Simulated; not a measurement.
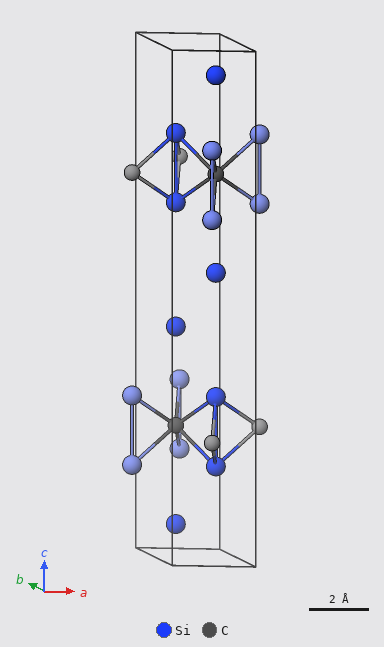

Structure drawing (ball-and-stick), viewed from a general direction. The conventional unit cell is drawn as a box. The bonded neighbours beyond the faces are included, in fainter colours.

Si4C, space group P6_3/mmc (No. 194), a = 2.85 Å, b = 2.85 Å, c = 17.98 Å, α = 90.00°, β = 90.00°, γ = 120.00°.

Computational set-up: DFT PBE, scalar-relativistic, plane waves, PAW, a kinetic-energy cutoff of 420 eV, an 18×18×2 k-point mesh, Gaussian smearing of 0.1 eV, no spin polarisation.

> Classify it as metallic or gapped, with the value.

No gap: in this calculation bands cross the Fermi level.

> Under what pressure is the structure?

The computed pressure is 0.0 GPa, close to zero.

It goes back to a structure type filled with these elements by a generator (whether the compound takes this form wasn't checked). Earlier steps of the study may have refined or changed the cell and positions. A calculation with the program used it as input.

The PBE single point behind this (10 atoms in its input) needed 1.9 min (wall time) on one thread of Intel Xeon Platinum 8488C (Sapphire Rapids), with a peak memory of 0.75 GiB. The host was shared, and the program was a development build.
